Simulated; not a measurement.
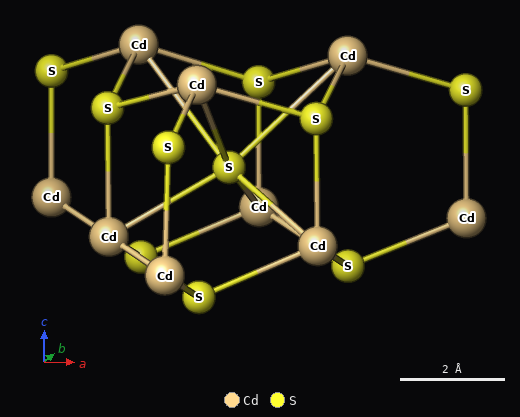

Starting structure of a defect cell of composition Cd48S49 (cell charge +1). The picture is a ball-and-stick view of the atoms within 5.0 Å of the atom that moves most (axes of the cell of the calculation (origin shifted)), seen slightly off an axis.

Level of theory: DFT, PBEsol, PAW, plane waves.

Set-up: plane-wave cutoff 420 eV; k-point mesh 1 × 1 × 1; mesh shifted by (0.25, 0.25, 0.25); collinear spin; atoms relaxed in a fixed cell; force threshold 0.03 eV/Å; at most 80 steps.

```
CELL_PARAMETERS angstrom
12.37050 0.00000 0.00000
0.00000 14.28423 0.00000
0.00000 0.00000 13.42126
ATOMIC_POSITIONS crystal
Cd 0.16877 0.08403 0.25076
Cd 0.16480 0.08385 0.75082
Cd 0.99949 0.33243 0.24976
Cd 0.99900 0.33448 0.74776
Cd 0.50033 0.08224 0.24950
Cd 0.50065 0.08067 0.74920
Cd 0.33166 0.33508 0.25038
Cd 0.33084 0.33414 0.75003
Cd 0.16735 0.58494 0.24785
Cd 0.16556 0.58585 0.75031
Cd 0.00097 0.83385 0.25178
Cd 0.00120 0.83146 0.74824
Cd 0.83527 0.08342 0.24780
Cd 0.83202 0.08473 0.74876
Cd 0.66800 0.33553 0.25415
Cd 0.66560 0.33378 0.74661
Cd 0.50075 0.58425 0.25026
Cd 0.49793 0.58461 0.74798
Cd 0.33449 0.83456 0.25240
Cd 0.33443 0.83507 0.75040
Cd 0.83203 0.58371 0.24862
Cd 0.83442 0.58112 0.74737
Cd 0.66688 0.83309 0.24740
Cd 0.66822 0.83512 0.75147
Cd 0.00238 0.16769 0.50193
Cd 0.00127 0.16545 0.00288
Cd 0.33116 0.16490 0.50094
Cd 0.33414 0.16386 0.99974
Cd 0.16276 0.41672 0.50040
Cd 0.16781 0.41621 0.99979
Cd 0.00010 0.66687 0.50021
Cd 0.99987 0.66828 0.99708
Cd 0.66299 0.16827 0.50113
Cd 0.66568 0.16610 0.99987
Cd 0.49978 0.41636 0.50100
Cd 0.49973 0.41663 0.99920
Cd 0.33377 0.66582 0.50141
Cd 0.33289 0.66438 0.99869
Cd 0.16560 0.91771 0.50038
Cd 0.16669 0.91534 0.00183
Cd 0.83443 0.41812 0.50185
Cd 0.83600 0.41691 0.99710
Cd 0.66759 0.66392 0.50237
Cd 0.66527 0.66905 0.99970
Cd 0.49878 0.91783 0.50029
Cd 0.50078 0.91604 0.99914
Cd 0.83500 0.91600 0.50060
Cd 0.83531 0.91433 0.00123
S 0.00084 0.16758 0.18850
S 0.00074 0.16500 0.68890
S 0.33532 0.16629 0.18709
S 0.33283 0.16846 0.68701
S 0.16779 0.41696 0.18865
S 0.16462 0.41916 0.68664
S 0.99959 0.66745 0.18627
S 0.99967 0.66404 0.68802
S 0.66844 0.16648 0.18840
S 0.66838 0.16930 0.68836
S 0.50037 0.41693 0.18781
S 0.49757 0.41657 0.68912
S 0.33255 0.66746 0.18811
S 0.33348 0.66753 0.68571
S 0.16882 0.91893 0.18591
S 0.16583 0.91633 0.68816
S 0.83509 0.41667 0.18713
S 0.83275 0.41660 0.68820
S 0.66793 0.66496 0.18821
S 0.66641 0.66620 0.68469
S 0.50285 0.91687 0.19014
S 0.50018 0.91551 0.68713
S 0.83480 0.91758 0.18928
S 0.83404 0.91489 0.68676
S 0.16662 0.08284 0.43821
S 0.16741 0.08266 0.93545
S 0.00096 0.33355 0.43809
S 0.00028 0.32984 0.93772
S 0.49906 0.08432 0.43525
S 0.50093 0.08416 0.93667
S 0.33319 0.33276 0.43953
S 0.33366 0.33218 0.93818
S 0.17064 0.58238 0.43872
S 0.16757 0.58294 0.93746
S 0.99792 0.83180 0.43715
S 0.00187 0.83391 0.93630
S 0.83463 0.08236 0.43885
S 0.83632 0.08401 0.94037
S 0.66888 0.33339 0.43664
S 0.66615 0.33422 0.93818
S 0.50204 0.58320 0.43823
S 0.50133 0.58532 0.93852
S 0.33534 0.83169 0.43512
S 0.33324 0.83401 0.93855
S 0.83445 0.58327 0.43955
S 0.83314 0.58430 0.93885
S 0.66680 0.83239 0.43935
S 0.66516 0.83218 0.93846
S 0.66831 0.49935 0.59336
```

### Predict the outcome.

The atom that moves furthest is S97 (1.55 Å roughly along [3 −1 2]). Largest moves by element: S 1.55 Å, Cd 0.58 Å. The cell doesn't change. Among the contacts that change: Cd22–S66 2.481 → 3.968 Å, Cd35–S97 2.700 → 4.025 Å, Cd43–S97 2.649 → 3.695 Å, S60–S97 2.741 → 3.565 Å. New near contacts form, among them: S66–S97 (2.67 → 2.04 Å). Near contacts open, among them: Cd22–S66 (2.48 → 3.97 Å), Cd35–S97 (2.70 → 4.03 Å), Cd43–S97 (2.65 → 3.69 Å). The energy falls by 2.410 eV per cell of the calculation in 19 geometry steps. The largest force component goes from 1 to 0.022 eV/Å. The forces were under the threshold at step 12 (counted from 0), but the run went on from there. The program noted that the starting moments weren't kept. Cost: 52 s on 1 × NVIDIA GB200 with 8 threads of Arm Neoverse-V2, peak memory 2.6 GiB.

The end point in the same view:

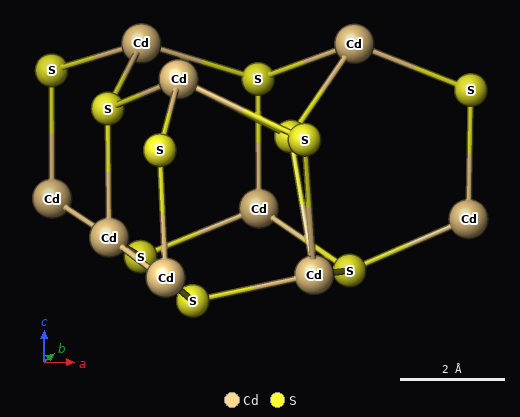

Limits of the set-up: the cell is charged, on a uniform background, and energies carry no finite-size correction.
